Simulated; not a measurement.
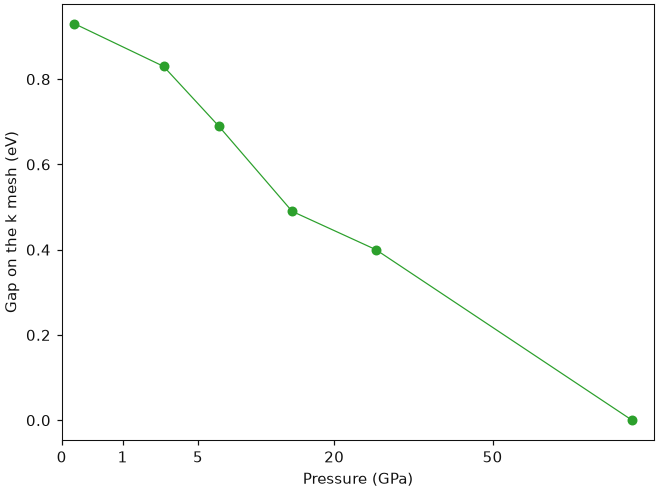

Smallest gap on the k mesh (the pressure axis goes as the square root).

System: rocksalt PbTe, space group Fm-3m, 2 atoms in the primitive cell; at the first point, cubic a = 6.567 Å, relaxed at zero pressure beforehand. The cell is squeezed uniformly and kept in this structure, whether or not it stays the stable one. Method: PBE, all-electron LAPW, no spin polarisation, no spin-orbit coupling, 11×11×11 k mesh.

Q: How does the gap change along the series?

A: The gap falls from 0.93 eV at 0 GPa to 0.40 eV at 27 GPa and closes on the mesh between 27 GPa and 88 GPa.

| pressure | gap (eV) | V/V0 |
| --- | --- | --- |
| 0 GPa | 0.93 | 1.00 |
| 2.8 GPa | 0.83 | 0.94 |
| 7 GPa | 0.69 | 0.88 |
| 14 GPa | 0.49 | 0.80 |
| 27 GPa | 0.40 | 0.72 |
| 88 GPa | none | 0.55 |

Spin-orbit coupling is left out, which matters for Pb and Te. A mesh with an odd division misses points of the zone boundary, where band edges can lie.

Run times: 6 timed runs behind this (inputs of 2 atoms) needed 21 to 46 s of wall time each (median 25 s), on one thread of Arm Neoverse V1. The hosts were shared, so the times are rough. The program was a development build.
